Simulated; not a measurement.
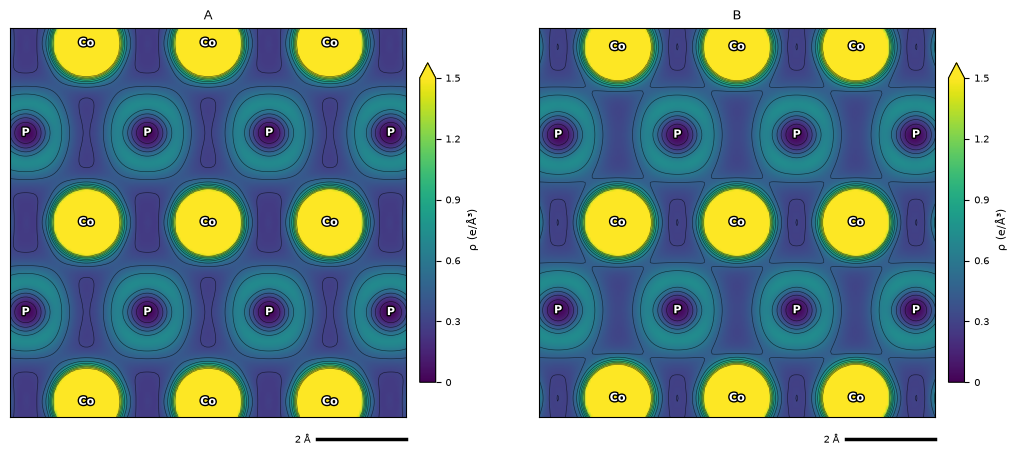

CoP. The valence charge density (pseudo) of two cells that differ in size, on the (101̄) plane of each (indices in the axes of the calculation cell), at one length scale and on one colour scale: A has 11.1 Å³ an atom and B 10.4.

Theory: Kohn-Sham DFT of a periodic cell, PBE, built-in PAW.

The density is the valence pseudo-density of a PAW calculation; it isn't the true density close to the nuclei.

The larger cell:

```xyz
2
Lattice="2.7391 0.0000 0.0000 0.0000 2.7391 0.0000 0.0000 0.0000 2.9604" Properties=species:S:1:pos:R:3 pbc="T T T"
Co    0.0000    0.0000    0.0000
P     1.3696    1.3696    1.4802
```

The smaller cell: a = 2.683 Å, b = 2.683 Å, c = 2.900 Å, α = 90.00°, β = 90.00°, γ = 90.00°.

What does the compression do to the bonding and the properties?

Answer. From the larger cell to the smaller, Co–P goes from 2.44 to 2.39 Å, and the density at its midpoint from 0.42 to 0.46 e/Å³; the pressure goes from 0.0 to 13 GPa; the largest moment (Co) goes from 0.4 to 0.3 μB.

Of two timed runs behind this (PBE single point; inputs of 2 atoms), the shorter took 6 s of wall time and the longer 6.4 s, on one thread of Intel Xeon at 2.3 GHz. The hosts were shared, and the program was a development build.
